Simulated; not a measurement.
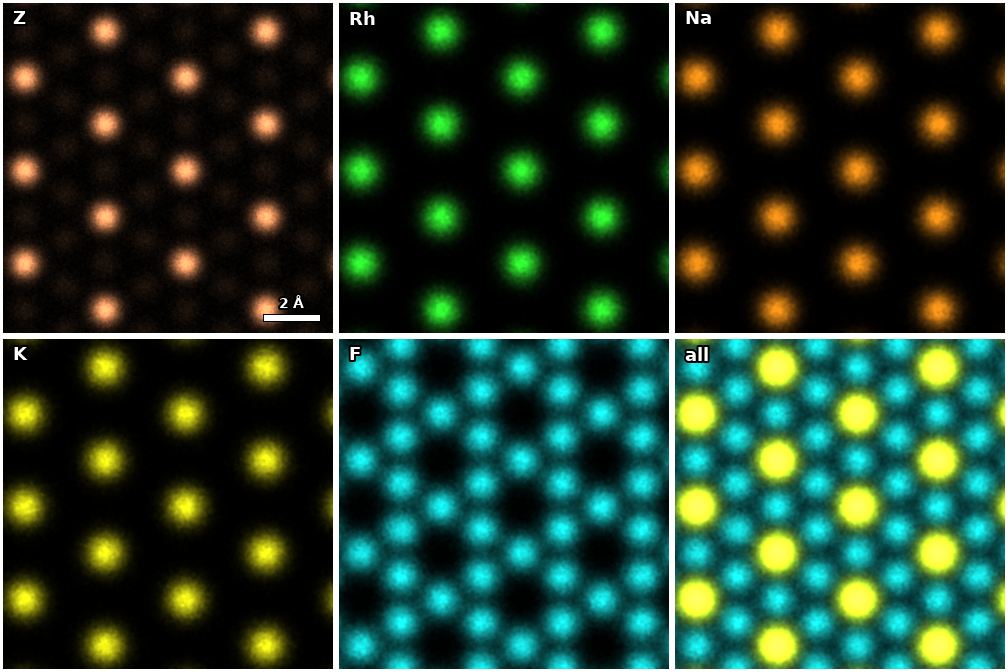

A crystal along [111]. Panel Z: The image is simulated as a sum over atoms of Z^1.7, blurred by a 0.78 Å probe (no channelling). The probe carries 15 % of its weight in a tail 2.5 times as wide. Shot noise was added. The other panels are simulated element maps (the number of atoms of one element along the beam, blurred by 1.0 Å, with counting noise; each on its own scale, no channelling); the last overlays them.

Q: Describe the distribution of the elements over the columns.

A: The projected cell (3.38 × 3.38 Å, 120°) holds 4 columns: 3 of F and 1 of Rh + 2 K + Na. Columns shared by several elements: Rh + 2 K + Na. The brightest columns of the Z-contrast image hold Rh + 2 K + Na.

The crystal is K2NaRhF6 (Fm-3m, No. 225). Atomic positions: the geometry relaxed (final pressure about 4.5 GPa) with DFT, PAW plane waves, pbe; the starting structure was generated, so it need not be a known form of this composition.

Timing: the run behind this (10 atoms in its input) took 32 s of wall time on 2 threads of Intel Xeon Platinum 8488C (Sapphire Rapids), with a peak memory of 0.56 GiB. The host was shared with other jobs. The program was a development build.
